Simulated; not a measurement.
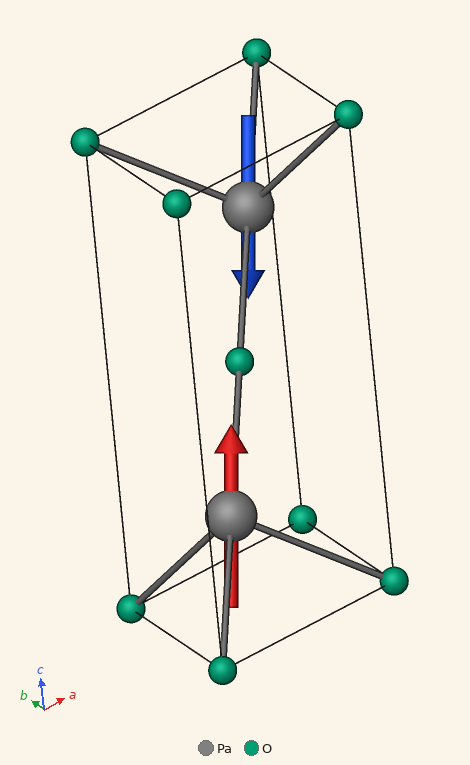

Crystal structure, ball-and-stick style, seen slightly off an axis. The lines enclose the cell (the run's own, in a reduced setting); boundary atoms appear with their images. Arrows are the site magnetic moments above 0.25 μB (those induced on non-metal atoms are left out); longer means larger, and red and blue are up and down (without spin-orbit coupling the axis itself is arbitrary).

This is the state reached for PaO. Setup: DFT PBE+U, scalar-relativistic, plane waves, PAW; a kinetic-energy cutoff of 420 eV, k-points about 0.22 Å⁻¹ apart, Gaussian smearing of 0.05 eV, U_eff = 3.00 eV on Pa f, collinear spins.

Q: How are the moments ordered?

A: Antiferromagnetic (within this cell). Site moments: 1 Pa +0.9 μB and 1 Pa −0.9 μB. The net spin moment of the whole cell is 0.0 μB.

Starting structure: a structure type known for this compound. Earlier steps of the study may have refined or changed the cell and positions. It was the input of a calculation with the program.

Time and hardware: a run of the PBE+U single point behind this (4 atoms in its input) took 62 s (wall time) on 2 threads (processor not recorded). The program was a development build.
